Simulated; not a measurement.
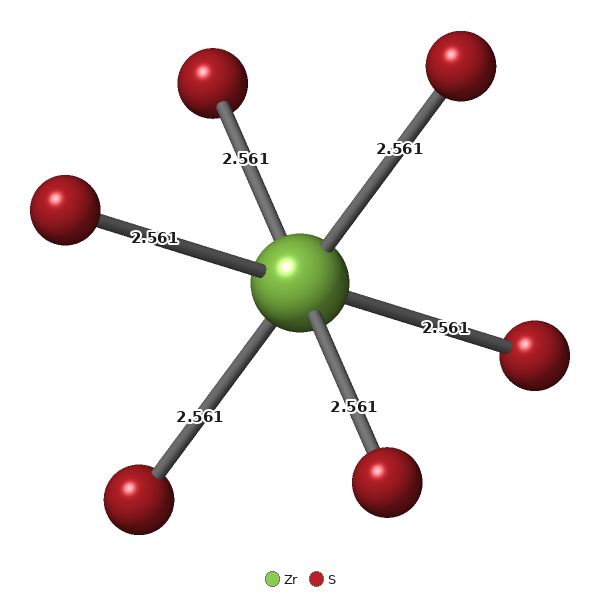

The surroundings of site Zr1 (at 0.000, 0.000, 0.000) in ZrS2 (P-3m1, No. 164), with bond lengths in Å.

The cell is taken from coordinates from a relaxation with the program, DFT, PBE-D4, plane waves, PAW; the starting structure was generated, so it need not be a known form of this composition.

```yaml
crystal:
  lattice:
    - [3.64792, 0.00000, 0.00000]
    - [-1.82396, 3.15919, 0.00000]
    - [0.00000, 0.00000, 5.82000]
  atoms:
    - { symbol: Zr, position: [0.00000, 0.00000, 0.00000] }
    - { symbol: S, position: [0.33333, 0.66667, 0.25020] }
    - { symbol: S, position: [0.66667, 0.33333, 0.74980] }
```

Bond valence s = exp((R0 − d)/b), R0 fitted to published crystal structures with b = 0.37 Å; R0 in Å: Zr4+–S 2.417.

Question: Calculate the bond-valence sum of Zr1 from the bonds drawn.

Answer: 6 × 0.678 = 4.07 v.u., against a formal valence of 4: a close match.

Question: And over the whole structure?

Answer:
| site | x, y, z | formal valence | bond-valence sum | difference |
| --- | --- | --- | --- | --- |
| Zr1 | 0.000, 0.000, 0.000 | +4 | 4.10 | 0.10 |
| S1 | 0.333, 0.667, 0.250 | −2 | 2.05 | 0.05 |

These sums include all anions within 5 Å. The global instability index (root mean square of the differences over all atoms) is 0.07 v.u.: little strain. Cells relaxed with PBE tend to have slightly long bonds, which would lower such sums; a cell held at other lengths needn't follow.

Time and hardware: the PBE-D4 relaxation behind this (3 atoms in its input) took 5.3 s of wall time on 4 threads of Arm Neoverse V1, with a peak memory of 0.41 GiB. Command: `dft run input.yaml --threads 4 --pin off --max-ram 7372MiB --backend cpu --events-out ev --progress --plain --runs-dir out`. The host was shared, so the time is rough. The program was a development build.
